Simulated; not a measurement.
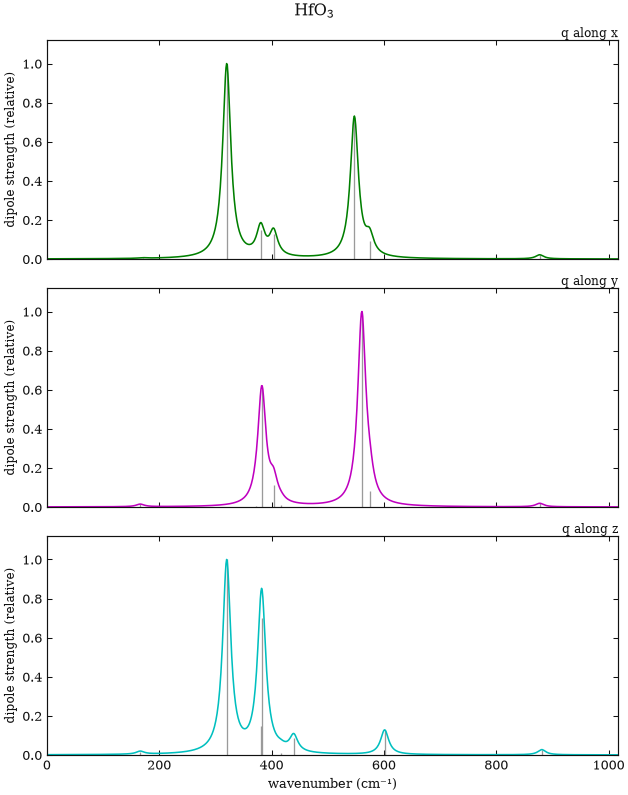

The figure shows the polar optical modes, transverse and longitudinal, for each direction of approach to the zone centre for HfO₃, space group P2_1/m (No. 11) (cell built by us, not taken from a database). Lines are broadened by Lorentzians of 17 cm⁻¹ full width; each panel is scaled to its strongest line.

Structure:
```
Hf O
1.0
     4.08445    0.00000    0.04902
     0.00000    3.23836    0.00000
    -0.86978    0.00000    7.84876
Hf O
2 6
Direct
  0.27801 0.75000 0.64787
  0.72199 0.25000 0.35213
  0.87735 0.75000 0.20103
  0.12265 0.25000 0.79897
  0.24209 0.25000 0.45796
  0.75791 0.75000 0.54204
  0.49035 0.25000 0.79945
  0.50965 0.75000 0.20055
```

Computed with an electronic-structure code: optical phonons of an insulator on the approach to the zone centre along x, y and z with the field of polar modes, imaginary frequencies are negative; plane waves with PAW datasets. Level: PBE, no spin polarisation.

- wave cutoff: 420 eV
- k mesh: 6×8×4
- occupations: fixed
- pressure: 0 GPa

Where do the polar lines stronger than 2 % of the strongest lie for each direction?

Along x the polar lines lie at 320.3, 380.8, 403.7, 547.5, 574.7 cm⁻¹; along y the polar lines lie at 382.8, 403.7, 560.7, 574.7 cm⁻¹; along z the polar lines lie at 320.3, 380.8, 382.8, 439.6, 601.4, 881.2 cm⁻¹.

Keep in mind: weakly bound, no dispersion correction.

The computed values:

```csv
at,frequency (cm⁻¹),dipole strength ((D/Å)²/amu)
x,98.1,0
x,104.5,0
x,164.7,0
x,170.6,0.108
x,174.7,0
x,320.3,36.7
x,351.7,0.002
x,354.8,0
x,364.1,0
x,380.8,5.48
x,403.7,4.64
x,413.5,0
x,416.2,0.045
x,419.4,0
x,450.2,0
x,484.2,0
x,547.5,26.6
x,574.7,3.38
x,581.0,0
x,877.4,0.771
x,880.9,0
y,98.1,0
y,104.5,0
y,164.7,0
y,166.3,0.566
y,174.7,0
y,351.7,0
y,354.8,0
y,364.1,0
y,372.0,0.279
y,382.8,25.8
y,403.7,4.65
y,413.5,0
y,416.8,0.422
y,419.4,0
y,450.2,0
y,484.2,0
y,560.7,41.9
y,574.7,3.37
y,581.0,0
y,877.4,0.771
y,880.9,0
z,98.1,0
z,104.5,0
z,164.7,0
z,166.3,0.566
z,174.7,0
z,320.3,36.7
z,351.7,0.002
z,354.8,0
z,364.1,0
z,380.8,5.48
z,382.8,25.8
z,413.5,0
z,416.7,0.413
z,419.4,0
z,439.6,3.12
z,450.2,0
z,484.2,0
z,581.0,0
```
(the first 60 of 63 rows)

Time and hardware: the PBE phonon run behind this needed 4.6 min (wall time) on 4 threads of AMD EPYC 7R43 (Zen 3), with a peak memory of 2.4 GiB. Command: `dft run input.yaml --threads 4 --pin off --max-ram 12288MiB --backend cpu --events-out ev --progress --plain --runs-dir out`. The host was shared, so the time is rough. The program was a development build.
